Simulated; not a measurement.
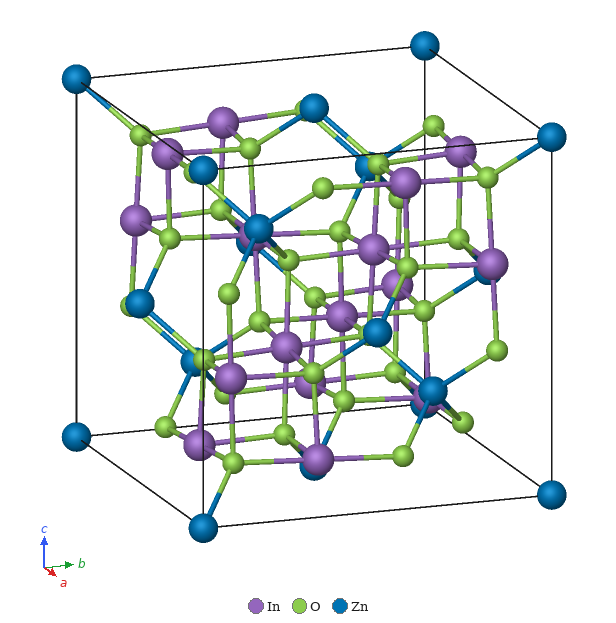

Drawn in the ball-and-stick manner and seen slightly off an axis. The conventional unit cell is drawn as a box. Cell: a = 8.92 Å, b = 8.92 Å, c = 8.92 Å, α = 90.00°, β = 90.00°, γ = 90.00°.

Note that this is a generated cell, made by putting these elements into a known structure type (the compound may or may not exist in this form), and that it hasn't been relaxed. It was the input of a calculation with the program.

**In words:**

The stoichiometry is ZnIn2O4. The lattice is face-centred cubic and the space group Fd-3m (No. 227). Type of structure: spinel. It has 56 atoms to the cell (8 Zn, 16 In, 32 O). Each In atom has six O in a distorted octahedral arrangement at about 2.1 Å around it. Around each O lie three In and one Zn (about 2.1 Å to In, 2.1 Å to Zn). Around each Zn lie four O in a tetrahedral arrangement at about 2.1 Å. The bonds build a three-dimensional framework.

All computed values are from DFT, PAW plane waves, r2SCAN. Settings: an energy cutoff of 500 eV, k-points about 0.24 Å⁻¹ apart, cold smearing of 0.049 eV, no spin polarisation.

**What does the calculation say: metal or gapped?**

A semiconductor at this level, with a gap of 2.02 eV on the k-mesh.

**What charge does Bader's analysis assign to each element?**

Zn +1.32 e; In +1.95 e; O -1.30 e.

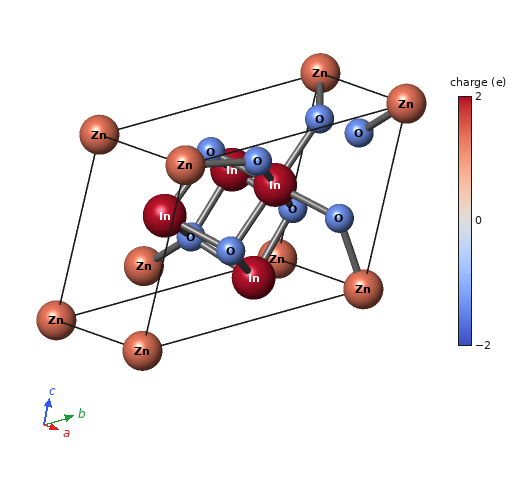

The atoms coloured by those charges. The run's cell of 14 atoms is drawn, so axes and origin can differ from the first picture.

**Is this an equilibrium geometry for the method given?**

No. The largest force is 1.31 eV/Å, on O. The pressure is 3.9 GPa, so the cell would expand.

Time and hardware: the run behind this (14 atoms in its input) took 3.6 min of wall time on one thread (processor not recorded). The program was a development build.
